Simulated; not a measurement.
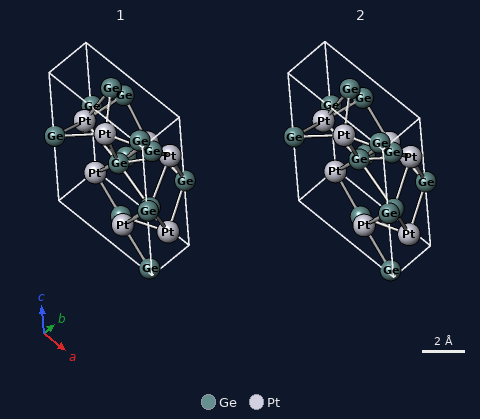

Two geometries of a crystal of Ge₈Pt₇ (a generated structure, set up in P1) (coarse preliminary run), drawn at one scale. One is the start of a relaxation, the other its converged end. The picture is a ball-and-stick view of the cell of the calculation (origin shifted), seen slightly off an axis.

Level of theory: DFT PBEsol, scalar-relativistic, plane waves, PAW. Settings: plane-wave cutoff 420 eV; k-point mesh 3 × 3 × 2; occupations gaussian; smearing width 0.1 eV; mesh shifted by (0, 0, 0.5); no spin polarisation; cell and atoms relaxed; force threshold 0.04 eV/Å; at most 50 steps.

### Which geometry has the lower energy?

Structure 1 is the relaxed one. Case: 1 of 8 Pt atoms taken out at random. The atom that moves furthest relative to the cell is a Ge atom (0.22 Å along [0 −2 −3]). By element the largest moves are Ge 0.22 Å, Pt 0.12 Å. The volume changes by −3.2 %, with a 6.829 → 6.677 Å (−2.2 %), b 6.829 → 6.675 Å (−2.3 %), c 7.129 → 7.140 Å (+0.2 %), γ 114.4° → 113.5°. Near-neighbour distances that change, for instance: Ge–Ge 3.020 → 2.701 Å, Ge–Ge 2.990 → 2.736 Å, Ge–Pt 2.639 → 2.532 Å, Ge–Pt 2.623 → 2.719 Å. Among the angles between lasting bonds that change: Pt–Ge–Pt 131.9° → 121.5°, Pt–Ge–Pt 131.2° → 121.8°, Ge–Pt–Ge 70.3° → 61.5°. The space group, which depends on the tolerance, stays P1 (No. 1). Over 5 accepted moves (6 points after the start) the energy falls by 26.9 meV per atom. Largest force component: 0.63 eV/Å at the start, 0.015 eV/Å at the end. The pressure goes from −2.95 to 0.02 GPa. At 1 point the geometry stayed and the basis and grid were re-selected for the new cell (energy shift of 0.2 meV per atom at most each time).

Timing: the PBEsol cell relaxation behind this (15 atoms in its input) took 1.7 min of wall time on 4 threads of Arm Neoverse V1, with a peak memory of 1.1 GiB. Launch command: `dft run input.yaml --threads 4 --pin off --max-ram 9216MiB --backend cpu --events-out ev --progress --plain --runs-dir out`. The host was shared, so the time is rough. The program was a development build.
